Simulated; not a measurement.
System: Mo2N, space group P4/mmm, 3 atoms in the cell.

```xyz
3
Lattice="2.9735 0.0000 0.0000 0.0000 2.9735 0.0000 0.0000 0.0000 4.1743" Properties=species:S:1:pos:R:3 pbc="T T T"
Mo    0.0000    0.0000    0.0000
Mo    1.4868    1.4868    2.0871
N     1.4868    1.4868    0.0000
```

Computed with an electronic-structure code: DFT PBE, scalar-relativistic, plane waves, PAW, no spin polarisation, 16×16×12 k mesh, Gaussian smearing of 0.1 eV.

What will the band structure and density of states look like? The path is Γ–X–M–Γ–Z–R–A–Z|X–R|M–A.

A metal: 4 bands cross the Fermi level along this path. Bands cross the Fermi level on Γ–X, X–M, M–Γ, Γ–Z, Z–R, R–A, A–Z and X–R, and not on M–A. At M the nearest levels lie 3.89 eV below and 1.50 eV above the Fermi level. The density of states at the Fermi level is about 2.1 per eV and cell (mean within 0.25 eV), or 0.71 per atom.

The structure is an invented one, so it need not be a known or stable phase. The electron count is odd and the run has no spin polarisation, so a magnetic state may lie lower.

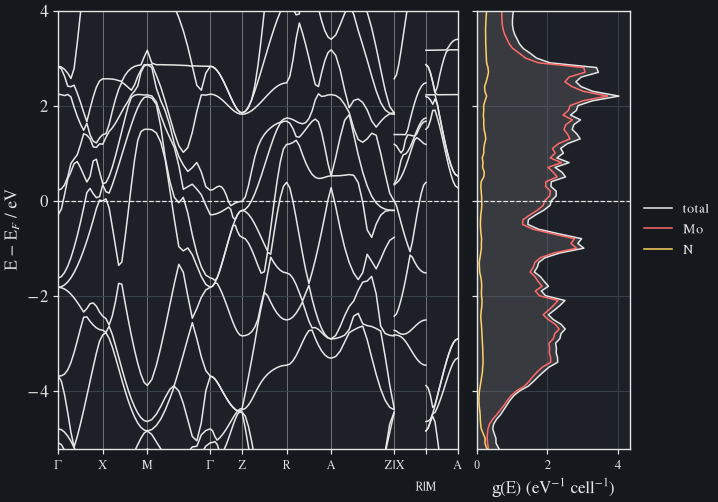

Band structure and density of states. Energies are counted from the Fermi level. The partial curves are projected on Löwdin-orthogonalised atomic shells.

The PBE single point behind this (3 atoms in its input) needed 45 s of wall time on one thread of Arm Neoverse V2, with a peak memory of 0.53 GiB. The command was `dft run input.yaml --threads 1 --pin off --max-ram 3072MiB --backend cpu --events-out ev --progress --plain --runs-dir out`. The host was shared, so the time is rough. The program was a development build.
